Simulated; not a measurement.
## Geometry relaxation of C (part 2 of 2)

Continued. System: C (1 atom in the cell). Method: DFT, revPBE, plane waves, PAW; cutoff 450 eV, 14×14×42 k-mesh, Gaussian smearing of 0.1 eV. The structure was made by a generator, so it may or may not be a known phase. The run did not end well.

Geometry of the input (Å; fractional positions):
```
4.2552  0.0000  0.0000
0.0000  4.2552  0.0000
0.0000  0.0000  1.2823
C  0.5000  0.5000  0.5000
```

The program's output, continued
```
relax step   6: F+E_penalty+E_count = -251.00337981 eV  Δ(F+E_penalty+E_count) = -2.161e-3 eV  max|allowed force component| = 0.000e0 eV/Å  Δτ_max = 0.0000 Å  P = +0.127 GPa  Ω = 25.496 Å³  stress off target by 1.68e-1 GPa  SCF on the basis re-selected at this cell (its energy is not comparable with the rows above)  (6 SCF iters)
basis re-selected at this cell: Δ(F+E_penalty+E_count) = -2.161e-3 eV, ΔP = +0.131 GPa vs the last step (what re-selecting the basis moved, of the pressure what is left beyond the Pulay correction that the steps carried, after the strain that the cell walked since its last selection, with what the two solves' SCF thresholds leave and, on support functions, any second-order correction that the steps lacked; it is no measure of the basis error at this ecutwfc). The dense FFT grid was sized anew with the basis: this SCF ran on 32×32×9 points, the steps before it on 30×30×9, so part of this shift can come from that change (see relax.cell in the input reference). This SCF's stress stands 1.68e-1 GPa from its target on what of the cell is left free (relax.cell.stress_tol is 5.00e-2 GPa) and its largest allowed force component is 0.00e0 eV/Å (relax.f_tol is 1.00e-2 eV/Å): not within both, so this SCF does not close the relaxation
Crystal: 1 atoms, lattice volume = 26.659 Å³
Basis set: ecut = 450 eV, 565 PW (Γ), exchange–correlation on 64×64×18 points (8 copies of the dense FFT grid, shifted against one another)
iter 1 solved again at ethr=1.28e-4 eV; its pass at ethr=3.10e-3 eV (dr2=5.10e-3 eV) is discarded
SCF iter   1: F=—  HF=-251.005961 eV  |F-HF|=—  |Δ(HF+E_count)|=         —  Δρ=3.29e-3  dr2=4.93e-3  ethr=1.28e-4  ⟨swp⟩=1.1  Hψ=50790  notcnv=0
preconditioner: auto → Resta (q_TF=auto, 1.989 Å⁻¹)  ε∞=1.6  [insulator: Δε(μ)=0.751 eV  Ē_g=19.051 eV  σ=0.100 eV  W_gap=1.00  n_scr=8 (ndim 2)  ℏωp=14.4 eV  f_vac=0.452  D(μ)=0.00/eV (n_scr^D=0)  ε∞_Penn≈1.6]
SCF iter   2: F=—  HF=-251.003951 eV  |F-HF|=—  |Δ(HF+E_count)|=   2.01e-3  Δρ=1.05e-3  dr2=4.96e-4  ethr=1.23e-4  ⟨swp⟩=1.7  Hψ=6013  notcnv=0  κ⁻¹=1.0e0(r=1)
SCF iter   3: F=—  HF=-251.003710 eV  |F-HF|=—  |Δ(HF+E_count)|=   2.41e-4  Δρ=4.00e-4  dr2=2.75e-5  ethr=1.24e-5  ⟨swp⟩=2.3  Hψ=6276  notcnv=0  κ⁻¹=6.1e-3(r=2)
SCF iter   4: F=—  HF=-251.003687 eV  |F-HF|=—  |Δ(HF+E_count)|=   2.27e-5  Δρ=3.37e-5  dr2=1.79e-7  ethr=6.88e-7  ⟨swp⟩=1.7  Hψ=5498  notcnv=0  κ⁻¹=6.0e-2(r=2)
SCF iter   5: F=-251.003687 eV  HF=-251.003687 eV  |F-HF|=2.47e-7  |Δ(HF+E_count)|=   4.02e-7  Δρ=1.69e-5  dr2=3.98e-8  ethr=1.77e-9  ⟨swp⟩=6.4  Hψ=27530  notcnv=0
SCF 7 converged in 5 iterations: F = -251.003687 eV  dr2 = 3.98e-8
relax step   7: F+E_penalty+E_count = -251.00368665 eV  Δ(F+E_penalty+E_count) = -3.068e-4 eV  max|allowed force component| = 0.000e0 eV/Å  Δτ_max = 0.0000 Å  P = +0.074 GPa  Ω = 26.659 Å³  energy of the carried Pulay correction = -6.341e-4 eV  (5 SCF iters, dr2 threshold 7.07e-8 eV, accepted)
Crystal: 1 atoms, lattice volume = 28.206 Å³
Basis set: ecut = 450 eV, 625 PW (Γ), exchange–correlation on 64×64×18 points (8 copies of the dense FFT grid, shifted against one another)
iter 1 solved again at ethr=2.06e-4 eV; its pass at ethr=3.10e-3 eV (dr2=8.25e-3 eV) is discarded
SCF iter   1: F=—  HF=-251.006540 eV  |F-HF|=—  |Δ(HF+E_count)|=         —  Δρ=4.07e-3  dr2=8.03e-3  ethr=2.06e-4  ⟨swp⟩=1.0  Hψ=51341  notcnv=0
preconditioner: auto → Resta (q_TF=auto, 1.970 Å⁻¹)  ε∞=1.5  [insulator: Δε(μ)=0.794 eV  Ē_g=18.890 eV  σ=0.100 eV  W_gap=1.00  n_scr=8 (ndim 2)  ℏωp=14.0 eV  f_vac=0.476  D(μ)=0.00/eV (n_scr^D=0)  ε∞_Penn≈1.5  vacuum switching on, ρ_ref=2.6e-2 e/Å³]
SCF iter   2: F=—  HF=-251.003075 eV  |F-HF|=—  |Δ(HF+E_count)|=   3.46e-3  Δρ=1.26e-3  dr2=6.86e-4  ethr=2.01e-4  ⟨swp⟩=2.5  Hψ=7833  notcnv=0  κ⁻¹=1.0e0(r=1)
SCF iter   3: F=—  HF=-251.002814 eV  |F-HF|=—  |Δ(HF+E_count)|=   2.61e-4  Δρ=4.85e-4  dr2=3.23e-5  ethr=1.71e-5  ⟨swp⟩=2.5  Hψ=6529  notcnv=0  κ⁻¹=4.7e-3(r=2)
SCF iter   4: F=—  HF=-251.002821 eV  |F-HF|=—  |Δ(HF+E_count)|=   7.07e-6  Δρ=2.79e-5  dr2=6.25e-8  ethr=8.08e-7  ⟨swp⟩=1.6  Hψ=5598  notcnv=0  κ⁻¹=5.1e-2(r=2)
SCF iter   5: F=—  HF=-251.002822 eV  |F-HF|=—  |Δ(HF+E_count)|=   1.90e-7  Δρ=1.35e-5  dr2=1.36e-8  ethr=5.38e-10  ⟨swp⟩=6.2  Hψ=26991  notcnv=0  κ⁻¹=6.6e-4(r=2)
SCF iter   6: F=-251.002822 eV  HF=-251.002822 eV  |F-HF|=3.72e-9  |Δ(HF+E_count)|=   3.28e-8  Δρ=4.32e-6  dr2=1.54e-9  ethr=3.40e-10  ⟨swp⟩=2.1  Hψ=15001  notcnv=0
SCF 8 converged in 6 iterations: F = -251.002822 eV  dr2 = 1.54e-9
relax step   8: F+E_penalty+E_count = -251.00282169 eV  Δ(F+E_penalty+E_count) = +8.650e-4 eV  max|allowed force component| = 0.000e0 eV/Å  Δτ_max = 0.0000 Å  P = -0.012 GPa  Ω = 28.206 Å³  energy of the carried Pulay correction = -1.896e-3 eV  (6 SCF iters, dr2 threshold 2.15e-8 eV, accepted)
Crystal: 1 atoms, lattice volume = 27.954 Å³
Basis set: ecut = 450 eV, 609 PW (Γ), exchange–correlation on 64×64×18 points (8 copies of the dense FFT grid, shifted against one another)
iter 1 solved again at ethr=5.60e-6 eV; its pass at ethr=3.10e-3 eV (dr2=2.24e-4 eV) is discarded
SCF iter   1: F=—  HF=-251.003154 eV  |F-HF|=—  |Δ(HF+E_count)|=         —  Δρ=6.31e-4  dr2=1.86e-4  ethr=5.60e-6  ⟨swp⟩=2.4  Hψ=48614  notcnv=0
preconditioner: auto → Resta (q_TF=auto, 1.973 Å⁻¹)  ε∞=1.5  [insulator: Δε(μ)=0.798 eV  Ē_g=19.119 eV  σ=0.100 eV  W_gap=1.00  n_scr=8 (ndim 2)  ℏωp=14.0 eV  f_vac=0.460  D(μ)=0.00/eV (n_scr^D=0)  ε∞_Penn≈1.5]
SCF iter   2: F=—  HF=-251.003079 eV  |F-HF|=—  |Δ(HF+E_count)|=   7.53e-5  Δρ=2.01e-4  dr2=1.84e-5  ethr=4.65e-6  ⟨swp⟩=1.8  Hψ=6081  notcnv=0  κ⁻¹=1.0e0(r=1)
SCF iter   3: F=—  HF=-251.003069 eV  |F-HF|=—  |Δ(HF+E_count)|=   9.66e-6  Δρ=7.46e-5  dr2=9.78e-7  ethr=4.61e-7  ⟨swp⟩=2.2  Hψ=6162  notcnv=0  κ⁻¹=6.4e-3(r=2)
SCF iter   4: F=—  HF=-251.003069 eV  |F-HF|=—  |Δ(HF+E_count)|=   3.71e-7  Δρ=5.38e-6  dr2=6.77e-9  ethr=2.44e-8  ⟨swp⟩=1.6  Hψ=5567  notcnv=0  κ⁻¹=5.4e-2(r=2)
SCF iter   5: F=—  HF=-251.003069 eV  |F-HF|=—  |Δ(HF+E_count)|=   2.00e-8  Δρ=2.91e-6  dr2=1.32e-9  ethr=1.69e-10  ⟨swp⟩=2.2  Hψ=6352  notcnv=0  κ⁻¹=2.9e-3(r=2)
SCF iter   6: F=—  HF=-251.003069 eV  |F-HF|=—  |Δ(HF+E_count)|=   6.77e-9  Δρ=1.02e-6  dr2=1.71e-10  ethr=3.30e-11  ⟨swp⟩=1.8  Hψ=5629  notcnv=0  κ⁻¹=7.9e-2(r=2)
SCF iter   7: F=-251.003069 eV  HF=-251.003069 eV  |F-HF|=1.49e-11  |Δ(HF+E_count)|=   1.23e-9  Δρ=1.71e-7  dr2=3.40e-12  ethr=1.00e-12  ⟨swp⟩=4.2  Hψ=17787  notcnv=0
the search or the solves at the SCF's close seem to have found levels that the self-consistency loop had missed (the run counts 1). By its estimate they hold under 1e-12 electrons; where the run keeps them, the occupations were computed again with them
SCF 9 converged in 7 iterations: F = -251.003069 eV  dr2 = 3.40e-12
relax step   9: F+E_penalty+E_count = -251.00306938 eV  Δ(F+E_penalty+E_count) = -2.477e-4 eV  max|allowed force component| = 0.000e0 eV/Å  Δτ_max = 0.0000 Å  P = +0.007 GPa  Ω = 27.954 Å³  energy of the carried Pulay correction = -1.653e-3 eV  (7 SCF iters, accepted)
Basis set: ecut = 450 eV, 609 PW (Γ), exchange–correlation on 72×72×18 points (8 copies of the dense FFT grid, shifted against one another)
iter 1 solved again at ethr=1.96e-7 eV; its pass at ethr=3.10e-3 eV (dr2=7.86e-6 eV) is discarded
SCF iter   1: F=—  HF=-251.005194 eV  |F-HF|=—  |Δ(HF+E_count)|=         —  Δρ=2.76e-4  dr2=3.08e-6  ethr=1.96e-7  ⟨swp⟩=3.0  Hψ=54274  notcnv=0
```

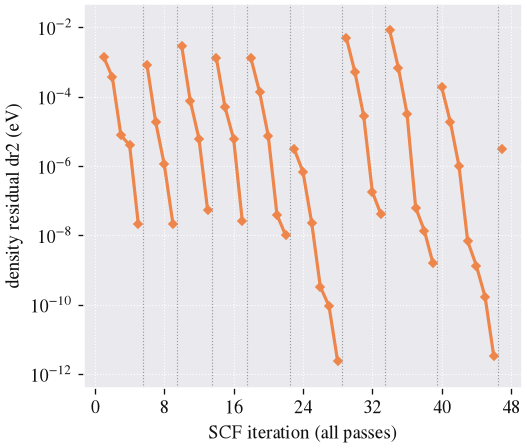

Fig. 1: Convergence of the self-consistent field: density residual dr2 against the SCF iteration. Dotted lines part the SCF passes that the log prints in full.

```
preconditioner: auto → Resta (q_TF=auto, 1.973 Å⁻¹)  ε∞=1.5  [insulator: Δε(μ)=0.797 eV  Ē_g=19.091 eV  σ=0.100 eV  W_gap=1.00  n_scr=8 (ndim 2)  ℏωp=14.0 eV  f_vac=0.468  D(μ)=0.00/eV (n_scr^D=0)  ε∞_Penn≈1.5]
Step cancelled. What follows is not a result of the run: it is the report of the last solve that finished, which converged after 7 SCF iterations.
Free energy (F): -251.003069 eV
Harris-Foulkes:  -251.003069 eV  (|F-HF|=1.49e-11)
Internal energy: -251.003069 eV  (E = F + TS)
E sigma→0 (E₀):  -251.003069 eV
Fermi energy:    -1.501690 eV
--- Per-component energies (eV) ---
  E_band       = -39.124526
  E_kinetic    = 88.251003
  E_local      = -299.115139  (includes V_loc(G=0)·N_el)
  E_nonlocal   = 27.357373
  E_hartree    = 104.267776
  E_xc         = -46.838046
  E_vxc        = -57.630275  (∫ρ·V_xc dr)
  E_paw        = -100.203182  (= ΣΔE_a)
  E_vpaw       = -6.523038  (= ΣTr[D̂ρ^β])
  E_aug_tail   = 0.000007  (compensation charges beyond the density's cutoff)
  E_ewald      = -24.711194
  E_core_change = -0.011667  (= ΣΔE_core)
  E_smearing   = -0.000000  (= −TS)
  E_closure    = 0.000000  (closes the sum)
  Σ components = -251.003069   (vs F -251.003069, Δ=0.00e0)
--- Forces (eV/Å), atoms counted from 1 ---
  atom   1  C      0.00000000     0.00000000     0.00000000
  max |Σ_I F_I| component: 7.89e-31 eV/Å
--- Stress (GPa, compression-positive) ---
       -0.143918      -0.000000       0.000000
       -0.000000      -0.143918       0.000000
        0.000000       0.000000      -0.119186
  P = ⅓ Tr σ = -0.1357 GPa (-1.357 kbar)
--- Band table (eV; the first three rows and the last of 792) ---
  k-point 0: bands = ["-17.8397", "-6.7242", "-6.7242", "2.2663", "6.3318", "9.7246"]
  k-point 1: bands = ["-17.8101", "-6.6755", "-6.6755", "2.3133", "6.3833", "9.7753"]
  k-point 2: bands = ["-17.7217", "-6.5292", "-6.5292", "2.4542", "6.5381", "9.9273"]
  k-point 791: bands = ["-10.5467", "6.9252", "9.5817", "9.5817", "20.9679", "20.9679"]
End of that report.
Error: SIGTERM received: cancelled by the caller after 1 completed SCF iterations
```

Trajectory as extended XYZ (Å, eV, eV/Å), 9 frames, from step=1 to step=9
```
1
Lattice="4.2552 0.0000 0.0000 0.0000 4.2552 0.0000 0.0000 0.0000 1.2823" Properties=species:S:1:pos:R:3:forces:R:3 step=1 energy=-250.99976 pressure_GPa=0.87
C     2.1276    2.1276    0.6411    0.0000   0.0000   0.0000
1
Lattice="4.2794 0.0000 0.0000 0.0000 4.2794 0.0000 0.0000 0.0000 1.2847" Properties=species:S:1:pos:R:3:forces:R:3 step=2 energy=-251.00043 pressure_GPa=0.30
C     2.1397    2.1397    0.6424    0.0000   0.0000   0.0000
1
Lattice="4.3409 0.0000 0.0000 0.0000 4.3409 0.0000 0.0000 0.0000 1.2869" Properties=species:S:1:pos:R:3:forces:R:3 step=3 energy=-251.00098 pressure_GPa=-0.24
C     2.1705    2.1705    0.6435    0.0000   0.0000   0.0000
1
Lattice="4.4029 0.0000 0.0000 0.0000 4.4029 0.0000 0.0000 0.0000 1.2853" Properties=species:S:1:pos:R:3:forces:R:3 step=4 energy=-251.00135 pressure_GPa=0.05
C     2.2014    2.2014    0.6426    0.0000   0.0000   0.0000
1
Lattice="4.4539 0.0000 0.0000 0.0000 4.4539 0.0000 0.0000 0.0000 1.2853" Properties=species:S:1:pos:R:3:forces:R:3 step=5 energy=-251.00122 pressure_GPa=-0.00
C     2.2269    2.2269    0.6426    0.0000   0.0000   0.0000
1
Lattice="4.4539 0.0000 0.0000 0.0000 4.4539 0.0000 0.0000 0.0000 1.2853" Properties=species:S:1:pos:R:3:forces:R:3 step=6 energy=-251.00338 pressure_GPa=0.13
C     2.2269    2.2269    0.6426    0.0000   0.0000   0.0000
1
Lattice="4.5542 0.0000 0.0000 0.0000 4.5542 0.0000 0.0000 0.0000 1.2853" Properties=species:S:1:pos:R:3:forces:R:3 step=7 energy=-251.00369 pressure_GPa=0.07
C     2.2771    2.2771    0.6427    0.0000   0.0000   0.0000
1
Lattice="4.6842 0.0000 0.0000 0.0000 4.6842 0.0000 0.0000 0.0000 1.2855" Properties=species:S:1:pos:R:3:forces:R:3 step=8 energy=-251.00282 pressure_GPa=-0.01
C     2.3421    2.3421    0.6427    0.0000   0.0000   0.0000
1
Lattice="4.6633 0.0000 0.0000 0.0000 4.6633 0.0000 0.0000 0.0000 1.2855" Properties=species:S:1:pos:R:3:forces:R:3 step=9 energy=-251.00307 pressure_GPa=0.01
C     2.3316    2.3316    0.6427    0.0000   0.0000   0.0000
```

What the run reported

| quantity | value |
| --- | --- |
| outcome | stopped at the time limit |
| space group (tolerance 0.01 Å) | P4/mmm (123) |
| final cell | a = 4.663 Å, b = 4.663 Å, c = 1.285 Å, α = 90.00°, β = 90.00°, γ = 90.00° |
| wall time | 2.4 min (CPU time 75 s; the host was busy) |
| peak memory | 0.59 GiB |

Settings noted for this run: scf.mixing.algorithm set to broyden; scf.mixing.beta set to 0.5; scf.mixing.ndim set to 2; basis.ecutwfc set to 450 eV (from 420); hamiltonian.xc set to revpbe (from pbe). The run was cut off by its time limit, so the output is incomplete.

Hardware: one thread of Intel Xeon Platinum 8488C (Sapphire Rapids). The machine was shared with other jobs. The program was a development build.
